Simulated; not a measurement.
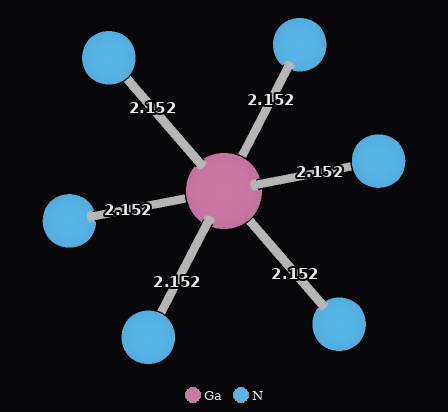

The surroundings of site Ga1 (at 0.000, 0.000, 0.000) in GaN (P6_3/mmc, No. 194), with bond lengths in Å.

Origin of the cell: the end point of a relaxation with DFT, PBE, plane waves, PAW; the starting structure was generated, so it need not be a known form of this composition.

```xyz
4
Lattice="3.0051 0.0000 0.0000 -1.5026 2.6025 0.0000 0.0000 0.0000 5.0955" Properties=species:S:1:pos:R:3 pbc="T T T"
Ga    0.0000    0.0000    0.0000
Ga    0.0000    0.0000    2.5477
N     0.0000    1.7350    1.2739
N     1.5026    0.8675    3.8216
```

Bond valence s = exp((R0 − d)/b), R0 fitted to published crystal structures with b = 0.37 Å; R0 in Å: Ga3+–N 1.897.

Q: Calculate the bond-valence sum of Ga1 from the bonds drawn.

A: 6 × 0.502 = 3.01 v.u., against a formal valence of 3: a close match.

Q: And over the whole structure?

A:
| site | x, y, z | formal valence | bond-valence sum | difference |
| --- | --- | --- | --- | --- |
| Ga1 | 0.000, 0.000, 0.000 | +3 | 3.07 | 0.07 |
| N1 | 0.333, 0.667, 0.250 | −3 | 3.07 | 0.07 |

These sums include all anions within 5 Å. The global instability index (root mean square of the differences over all atoms) is 0.07 v.u.: little strain. Cells relaxed with PBE tend to have slightly long bonds, which would lower such sums; a cell held at other lengths needn't follow.

Run time: the PBE relaxation behind this (4 atoms in its input) needed 6.4 s on 2 threads (processor not recorded). The program was a development build.
